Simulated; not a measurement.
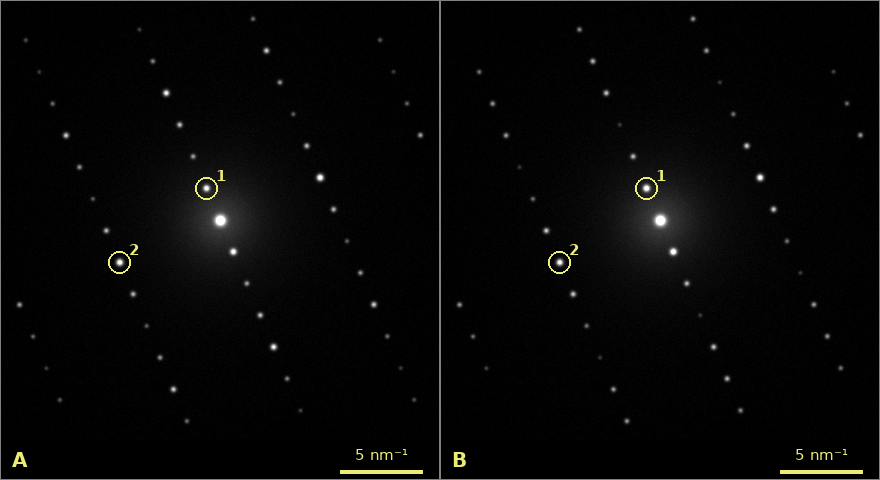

Kinematic electron diffraction patterns (300 kV, B = 0.5 Å², same scale) along [101] of the run's own cell, for the start and the end of one relaxation of LiCoO2 with DFT, PAW plane waves, lda, spin-orbit. k mesh 7×7×7. The start is a generated model structure, and the relaxation ends in the nearest stationary point of its symmetry, not necessarily the ground state. Spot 1 is 0 -1 0 and spot 2 is 1 0 -1 in both.

Start structure:

```yaml
crystal:
  lattice:
    - [2.99559, 0.00000, 0.00000]
    - [-1.49779, 0.86475, 4.72814]
    - [1.49779, -2.59426, 0.00000]
  atoms:
    - { symbol: Co, position: [0.00000, 0.00000, 0.00000] }
    - { symbol: Li, position: [0.50000, 0.50000, 0.50000] }
    - { symbol: O, position: [0.25000, 0.75000, 0.25000] }
    - { symbol: O, position: [0.75000, 0.25000, 0.75000] }
```

### Which pattern belongs to the start structure, and which to the relaxed one?

A is the start: its cell gives d(1) = 4.728 Å, d(2) = 1.498 Å and an angle of 90.0°. The spot positions hardly differ, so the intensities decide: those computed from the start structure match A, and B is the relaxed structure.

### Name reflections whose intensity changes strongly on relaxation.

0 3 0 goes from 20 to 0.44 % of the strongest spot; 1 -3 -1 goes from 8.5 to 0.39 % of the strongest spot; 0 4 0 goes from 54 to 20 % of the strongest spot.

### What did the relaxation do to the structure and the energy?

The cell was held fixed; with the mean shift removed, the atoms moved by up to 0.25 Å relative to the cell; the space group stayed R-3m (No. 166); the free energy fell by 210 meV an atom.

Timing: the run behind this (4 atoms in its input) took 4.8 min on 2 threads (processor not recorded). Launch command: `dft run input.yaml --threads 2 --pin off --max-ram 3584MiB --backend cpu --events-out ev --progress --plain --runs-dir out`. The program was a development build.
